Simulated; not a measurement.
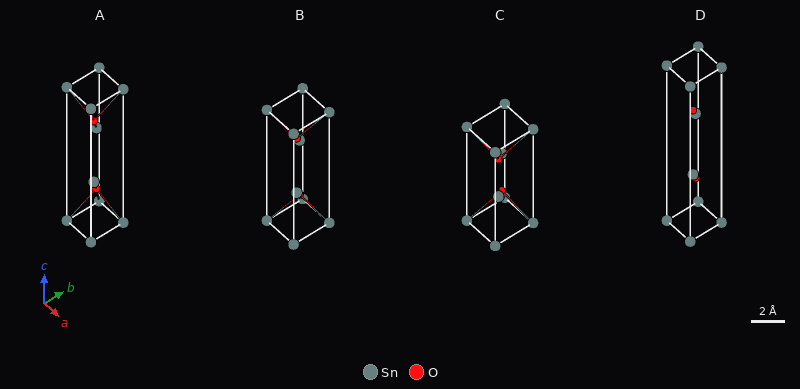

4 geometries from one relaxation of solid Sn$_{3}$O$_{2}$ (built on the A-type sesquioxide_164 type) (coarse preliminary run), in shuffled order. The picture is a ball-and-stick view of the cell of the calculation, seen from a free direction.

Case: anti-A-type sesquioxide type (P-3m1, No. 164).

Computed with an electronic-structure code, DFT PBE, scalar-relativistic, plane waves, PAW. Settings: plane-wave cutoff 420 eV; k-point mesh 6 × 6 × 4; occupations gaussian; smearing width 0.1 eV; no spin polarisation; cell and atoms relaxed; force threshold 0.04 eV/Å; at most 70 steps.

> Put them in the order of the run, from the start to the converged end.

C, B, A, D. They are steps 0, 4, 12, 26, at +537 meV per atom, +221 meV per atom, +87.3 meV per atom relative to the last. The energy falls by 537 meV per atom in 21 accepted moves (26 points after the start). The largest force component goes from 0.97 to 0.033 eV/Å. The pressure goes from 10.23 to −0.01 GPa. The line search rejected the trial step at point 15 of the run, counted from 0. At 4 points the geometry stayed and the basis and grid were re-selected for the new cell (energy shift of 39.6 meV per atom at most each time). The largest moves relative to the cell, 0.085 Å, are those of Sn atoms. Largest moves by element: Sn 0.085 Å, O 0.071 Å. The drawn cell changes as follows: a = b 4.060 → 3.352 Å (−17.4 %), c 6.317 → 10.457 Å (+65.5 %); the volume changes by +12.8 %. Some distances before and after: O–Sn 2.527 → 4.338 Å, O–Sn 2.809 → 3.155 Å, O–Sn 2.445 → 2.244 Å. Bond angles that change, for instance: O–Sn–O 112.3° → 96.6°, Sn–O–Sn 112.3° → 96.6°. The space group stays P-3m1 (No. 164).

Run time: the PBE cell relaxation behind this (5 atoms in its input) took 1.8 min (wall time) on one thread of Intel Xeon Platinum 8375C (Ice Lake), with a peak memory of 0.41 GiB. Command: `dft run input.yaml --threads 1 --pin off --max-ram 2560MiB --backend cpu --events-out ev --progress --plain --runs-dir out`. The host was shared with other jobs. The program was a development build.
